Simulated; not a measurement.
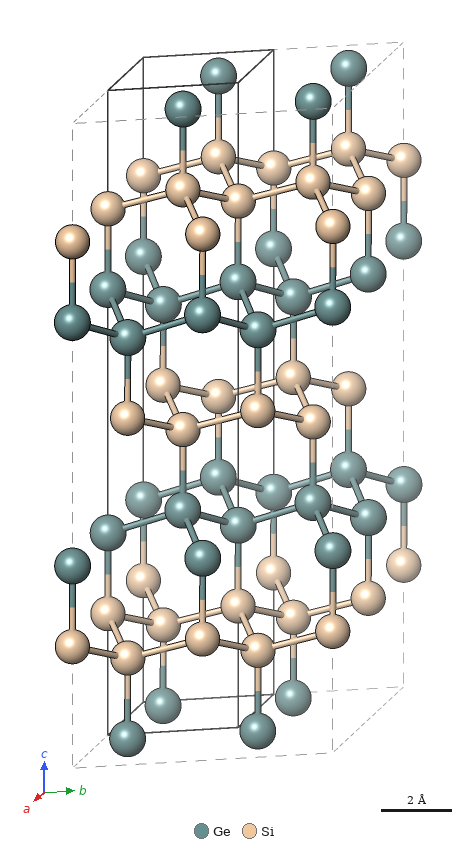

The figure gives a ball-and-stick picture of the atoms, viewed slightly off an axis. The picture spans 2×2×1 cells, one drawn cell (a repeat of the simulation cell) being drawn with solid lines.

SiGe, a = 3.93 Å, b = 3.86 Å, c = 19.23 Å, α = 90.00°, β = 90.00°, γ = 118.32°.

Level of theory and settings: DFT, PBE, plane waves, PAW, E_cut = 420 eV, k-points about 0.24 Å⁻¹ apart, Fermi-Dirac smearing of 0.02 eV, no spin polarisation.

Does it come out as a metal, or with a gap?

Answer. A semiconductor at this level, with a gap of 0.12 eV, indirect; the smallest direct gap is 0.32 eV.

Under what pressure is the structure?

Answer. The computed pressure is 2.3 GPa (compressed: it would expand).

The structure was taken from a structure type filled with these elements by a generator (whether the compound takes this form wasn't checked). The cell was then strained or its atoms displaced on purpose. A calculation with the program used it as input.

Run time: the PBE single point behind this (4 atoms in its input) took 16 s (wall time) on 4 threads of Arm Neoverse N1. Launch command: `dft run input.yaml --threads 4 --pin off --max-ram 3686MiB --backend cpu --events-out ev --progress --plain --runs-dir out`. The host was shared, and the program was a development build.
